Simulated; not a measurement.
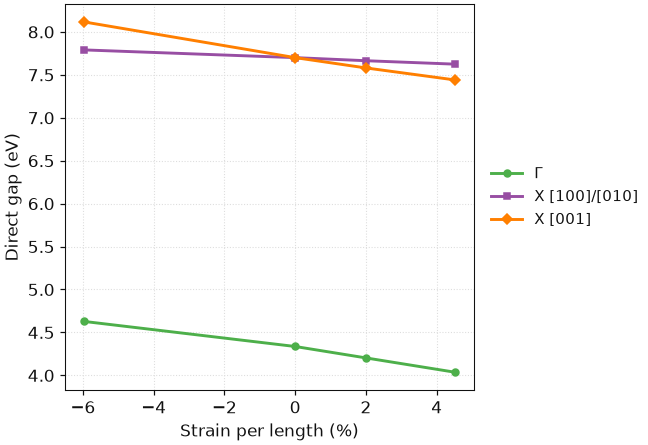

Direct gap at each named k point.

System: zincblende MgO, space group F-43m (No. 216), 2 atoms in the primitive cell, relaxed with r2SCAN; unstrained, cubic a = 4.564 Å. The cell is strained along z with the other two lengths held; symmetry fixes the atoms. Points keep the names and reduced coordinates of the unstrained primitive cell. r2SCAN, built-in PAW set, no spin polarisation, no spin-orbit coupling, 10×10×10 k mesh, 500 eV cutoff, fixed occupations.

Question: How does each gap move from −5.97 % to +4.52 %?

Answer: Γ falls by 0.59 eV, X [100]/[010] falls by 0.17 eV and X [001] falls by 0.68 eV.

Question: How fast do these gaps move with strain?

Answer: Straight lines through the points have slopes of −56 at Γ, −16 at X [100]/[010] and −65 at X [001] (meV for each 1 % of strain). The points bend away from straight lines by up to 0.03 eV, so these are means over the range.

The values:
```
 strain  Γ (eV)  X [100]/[010] (eV)  X [001] (eV)
−5.97 %    4.63                7.79          8.12
    0 %    4.34                7.70          7.70
   +2 %    4.20                7.66          7.58
+4.52 %    4.04                7.62          7.44
```

The PAW data sets were made with another functional. LDA, GGA and most meta-GGA functionals understate gaps. The usual form of MgO is rocksalt.

Cost: 4 timed runs behind this (r2SCAN single point; inputs of 2 atoms) took 2.3 to 6.3 s of wall time each, on 2 to 4 threads (processor not recorded). The program was a development build.
